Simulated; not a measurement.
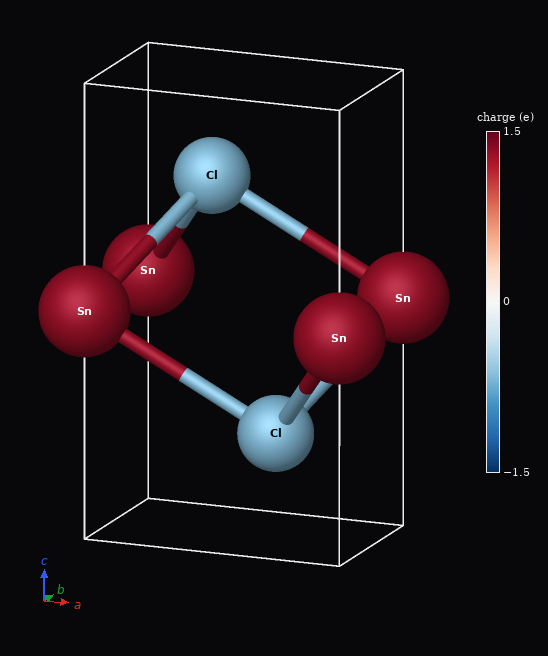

Shown here is a ball-and-stick view of the crystal, taken slightly off an axis. Lines trace the edges of the simulation cell. The atoms of this SnCl$_{2}$ cell are coloured by their Bader charge.

Method used: unnamed code, DFT PBE+D3(BJ), scalar-relativistic, plane waves, PAW. It ran with a basis cut at 420 eV, a 9×9×6 k-point mesh, Gaussian smearing of 0.02 eV, no spin polarisation.

Interpret the colouring.

Answer. Most positive: Sn; most negative: Cl. Charges: about Sn +1.3 e; Cl -0.6 e.

Its origin is a structure type filled with these elements by a generator (whether the compound takes this form wasn't checked). Earlier steps of the study may have refined or changed the cell and positions. The program was used for an electronic-structure calculation on it.

The PBE+D3(BJ) single point behind this (3 atoms in its input) took 46 s of wall time on one thread of Intel Xeon Platinum 8259CL (Skylake/Cascade Lake), with a peak memory of 0.6 GiB. The host was shared, and the program was a development build.
